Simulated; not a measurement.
ThP, as given below.

```cif
data_structure
_symmetry_space_group_name_H-M 'P6_3mc'
_symmetry_Int_Tables_number 186
_cell_length_a 4.6914
_cell_length_b 4.6914
_cell_length_c 7.6835
_cell_angle_alpha 90.000
_cell_angle_beta 90.000
_cell_angle_gamma 120.000
_cell_volume 146.45
loop_
_atom_site_label
_atom_site_type_symbol
_atom_site_symmetry_multiplicity
_atom_site_Wyckoff_symbol
_atom_site_fract_x
_atom_site_fract_y
_atom_site_fract_z
_atom_site_occupancy
Th1 Th 2 b 0.66667 0.33333 0.00000 1
P1 P 2 b 0.66667 0.33333 0.62520 1
```

It is based on the input geometry of an electronic-structure calculation (not necessarily at equilibrium); the starting structure was generated, so it need not be a known form of this composition.

Q: Predict the first 4 clear peaks of the X-ray G(r) with σ = 0.12 Å, and name the atom pairs.

A: 1. 2.87 Å: Th–P at 2.87–2.88 Å
2. 4.69 Å: Th–Th at 4.69–4.70 Å
3. 5.50 Å: Th–P at 5.50 Å
4. 6.65 Å: Th–Th at 6.64 Å; Th–P at 6.71 Å

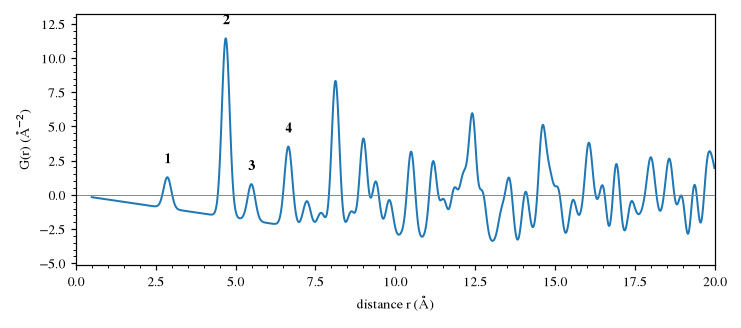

Computed X-ray G(r), with each pair weighted by the product of the atomic numbers (X-ray weights at Q = 0) and a uniform peak width σ = 0.12 Å.

The PBE single point behind this (4 atoms in its input) took 2.1 s (wall time) on 2 threads (processor not recorded). The program was a development build.
